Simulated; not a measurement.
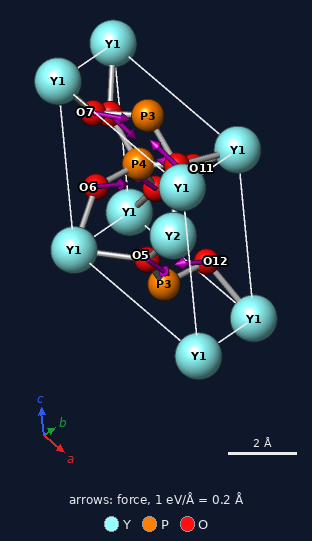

Starting geometry of crystalline YPO4 (a generated structure, set up in I4_1/amd) with the computed forces as purple arrows. Style: ball-and-stick. Shown: the cell of the calculation, slightly off an axis.

The start is a swapped structure.

Method: DFT, PAW plane waves, PBE. (plane-wave cutoff 420 eV; k-point mesh 5 × 5 × 5; occupations methfessel paxton; smearing width 0.0121 eV; no spin polarisation; atoms relaxed in a fixed cell; at most 60 steps)

**What follows when this structure is relaxed?**

It isn't relaxed: the largest force vector, on O atoms, is 5.73 eV/Å. The atoms end up moving mostly along the starting forces (cosine between the two patterns 0.89). The energy falls by 456 meV per atom in 4 accepted moves (5 points after the start). Largest force component: 5.2 eV/Å at the start, 0.0032 eV/Å at the end. 1 step only repeated the SCF at the same geometry. The largest moves, 0.25 Å, are those of O atoms. P and Y stay in place. The cell stays as it was. Some distances before and after: O–Y 2.211 → 2.430 Å, O–P 1.715 → 1.551 Å, O–Y 2.223 → 2.265 Å. Among the angles between lasting bonds that change: O–P–O 88.4° → 101.7°, Y–O–P 142.3° → 155.3°, Y–O–Y 114.6° → 105.2°. The space group stays I4_1/amd (No. 141). Cost: 2.1 min on 2 threads of Arm Neoverse N1, with other jobs on the host, peak memory 0.6 GiB.
